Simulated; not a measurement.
System: YbO, space group P-6m2 (No. 187) (cell built by us, not taken from a database).

Structure:
```xyz
2
Lattice="3.2480 0.0000 0.0000 -1.6240 2.8129 0.0000 0.0000 0.0000 2.9848" Properties=species:S:1:pos:R:3 pbc="T T T"
Yb    0.0000    0.0000    0.0000
O     1.6240    0.9376    1.4924
```

How it was computed, with an electronic-structure code: plane-wave density functional theory, PAW datasets, Gaussian smearing 0.05 eV: equation of state, the given cell scaled in volume with shape and atoms relaxed at each volume (as far as symmetry leaves them free); third-order Birch-Murnaghan fit. Level: PBEsol, no spin polarisation.

PAW set soft_2; wave cutoff 420 eV; k mesh 12×12×10; symmetry use detected.

V(given) is 13.63 Å³/atom.

Predict the energy above the given cell and pressure against V/V(given). The V/V(given) takes the values 0.96, 0.98, 1.00, 1.02, 1.04.

A third-order Birch–Murnaghan fit gives V0 = 13.64 Å³/atom, B0 = 119 GPa and B′ = 4.6. The energy above the given cell is 8.75 meV/atom at V/V(given) 0.96 and 7.48 meV/atom at 1.04; the lowest computed point is at V/V(given) 1.00 (0.00 meV/atom), and no other minimum shows among the points. The pressure falls from 5.335 GPa at V/V(given) 0.96 to −4.269 GPa at 1.04, and changes sign near 1.00. The solid is metallic at every point.

| V/V(given) | energy above the given cell (meV/atom) | pressure (GPa) |
| --- | --- | --- |
| 0.96 | 8.75 | 5.335 |
| 0.98 | 2.09 | 2.518 |
| 1.00 | 0.00 | −0.001 |
| 1.02 | 1.90 | −2.252 |
| 1.04 | 7.48 | −4.269 |

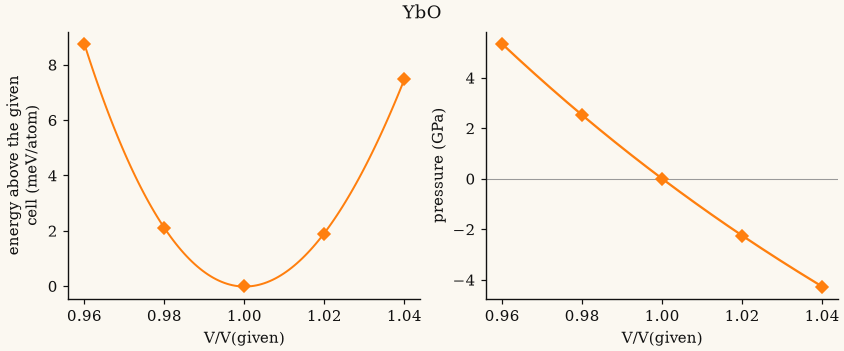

Wall-clock times with 2 atoms in the input, where recorded: PBEsol single point, 9 s; PBEsol fixed-volume relaxation (4 runs), 13 to 14 s each. They ran on 4 threads (processor not recorded). The times give a sense of scale, and aren't a controlled comparison. The program was a development build.
